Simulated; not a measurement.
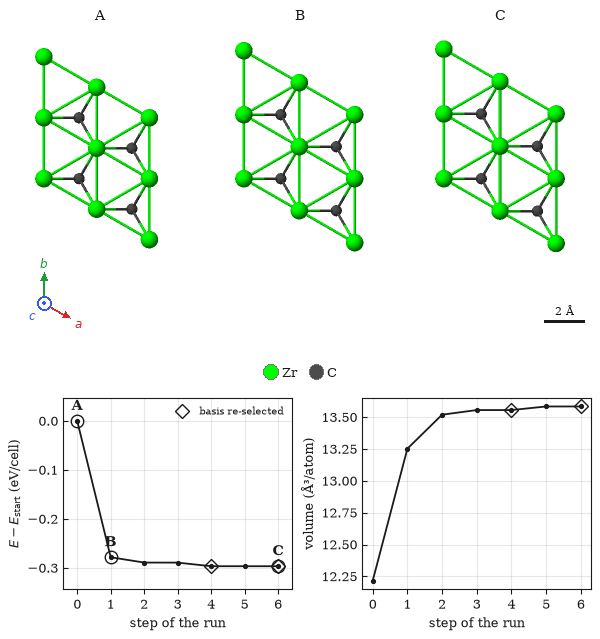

Frames of a relaxation of crystalline ZrC (built on the WC type) (coarse preliminary run), marked on the history of the run. A ball-and-stick model of the cell of the calculation, repeated 2 × 2 × 1 with one cell outlined, seen along the c axis.

The calculation used DFT PBE, scalar-relativistic, plane waves, PAW. Set-up: plane-wave cutoff 420 eV; k-point mesh 8 × 8 × 6; occupations gaussian; smearing width 0.05 eV; no spin polarisation; cell and atoms relaxed; force threshold 0.03 eV/Å; at most 60 steps.

> Describe the path.

Over 4 accepted moves (6 points after the start) the energy falls by 0.296 eV per cell of the calculation. All forces vanish by symmetry, so only the cell relaxes. Pressure: 21.68 GPa at the start and 0.01 GPa at the end. The SCF was repeated twice at an unchanged geometry on a basis and grid sized afresh for the cell, which shifted the energy by 7.3 meV per cell of the calculation at most. No atom moves by more than 0.005 Å relative to the cell. The volume changes by +11.2 %, with a = b 3.069 → 3.263 Å (+6.3 %), c 2.995 → 2.946 Å (−1.6 %). Some distances before and after: Zr–Zr 3.069 → 3.263 Å, C–Zr 2.320 → 2.392 Å, Zr–Zr 2.995 → 2.946 Å. Bond angles that change, for instance: Zr–C–Zr 80.4° → 76.0°, Zr–C–Zr 82.8° → 86.0°. The space group stays P-6m2 (No. 187). The run took 6.4 s on 2 threads of Arm Neoverse V1, on a shared host, peak memory 0.3 GiB. Energy changes below include the shifts from bases selected anew. From step 0 to 1: volume +8.5 %, energy −0.278 eV per cell of the calculation. From step 1 to 6: volume +2.5 %, energy −18.3 meV per cell of the calculation.

```tsv
step	E − E(0), meV/atom	pressure, GPa	volume, Å³/atom	note
0	0.00	21.68	12.216	
1	-139.09	4.35	13.253	
2	-144.50	0.64	13.519	
3	-144.56	0.10	13.556	
4	-148.22	0.39	13.556	same geometry, new basis
5	-148.23	0.01	13.584	
6	-148.24	0.01	13.584	same geometry, new basis
```
